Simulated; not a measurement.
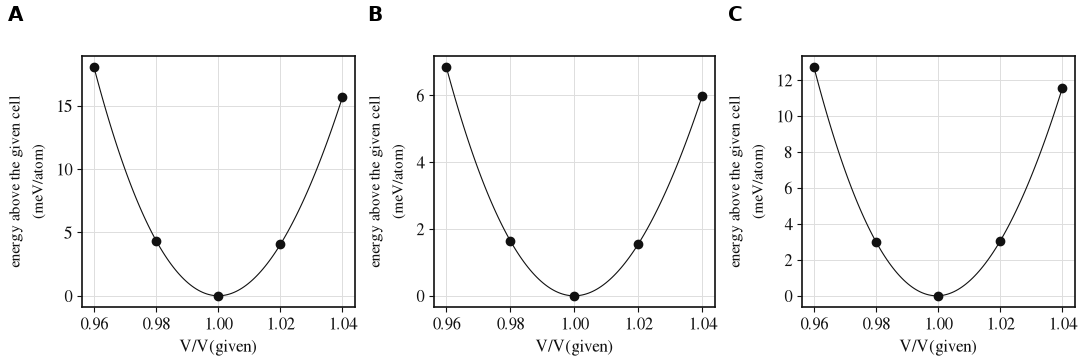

Each panel shows the energy above the given cell against V/V(given) for one of these solids: ScRu, Pm-3m (No. 221), 15.9 Å³/atom; TePb, F-43m (No. 216), 46.8 Å³/atom; ZrPt, Pm-3m (No. 221), 18.2 Å³/atom.

How it was computed, with an electronic-structure code: plane-wave density functional theory, PAW datasets, Gaussian smearing 0.05 eV: equation of state, the given cell scaled in volume with shape and atoms relaxed at each volume (as far as symmetry leaves them free); third-order Birch-Murnaghan fit. Level: PBEsol, no spin polarisation.

Match the panels to the solids.

A is ZrPt (energy above the given cell from 0.00 meV/atom to 18.03 meV/atom, V0 18.2 Å³/atom, B0 185 GPa); B is TePb (energy above the given cell from 0.00 meV/atom to 6.84 meV/atom, V0 46.77 Å³/atom, B0 27.4 GPa); C is ScRu (energy above the given cell from 0.00 meV/atom to 12.71 meV/atom, V0 15.85 Å³/atom, B0 153 GPa).

For TePb, limits of the calculation: the elastic constants find this structure unstable.

Cost: 15 of the runs behind this (PBEsol single point; inputs of 2 atoms) took 0.4 to 9.6 s of wall time each (median 1.3 s), on 4 threads (processor not recorded). The program was a development build.
